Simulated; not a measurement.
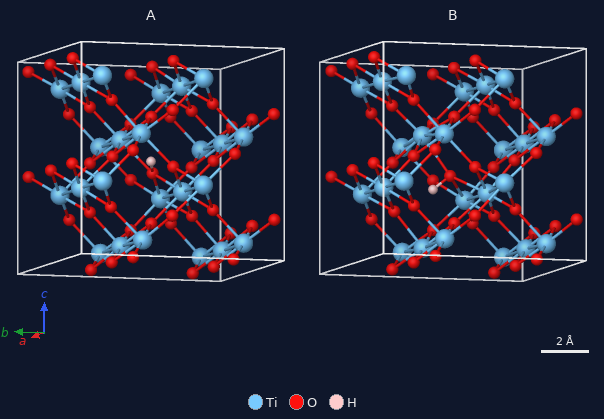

Two geometries of a defect cell of composition Ti24O48H (cell charge −1), drawn at one scale. One is the start of a relaxation, the other its converged end. The picture is a ball-and-stick view of the cell of the calculation, reduced to other axes (origin shifted), seen from a free direction. Lengths and directions refer to the drawn axes.

These are results of DFT, PBEsol, PAW, plane waves, not measurements. (plane-wave cutoff 420 eV; k-point mesh 1 × 1 × 1; mesh shifted by (0.25, 0.25, 0.25); collinear spin; atoms relaxed in a fixed cell; force threshold 0.03 eV/Å; at most 80 steps)

**Which of the two is the end point?**

Structure B is the relaxed one. The energy falls by 2.863 eV per cell of the calculation in 16 geometry steps. The largest force component goes from 2.7 to 0.0073 eV/Å. The largest move is that of the H atom, 1.66 Å along [2 1 −2]. By element the largest moves are H 1.66 Å, O 0.23 Å, Ti 0.20 Å. The lattice vectors keep their values. Near-neighbour distances that change, for instance: H–Ti 1.893 → 2.496 Å, H–Ti 1.811 → 2.368 Å, H–O 1.237 → 0.995 Å, O–Ti 1.953 → 2.115 Å. Among the angles between lasting bonds that change: Ti–O–H 167.8° → 100.5°, Ti–O–H 68.2° → 100.2°, Ti–O–H 63.2° → 92.0°. The run took 22 s on 1 × NVIDIA GB200 with 8 threads of Arm Neoverse-V2, peak memory 2 GiB.

Limits of the set-up: the cell is charged, on a uniform background, and energies carry no finite-size correction.
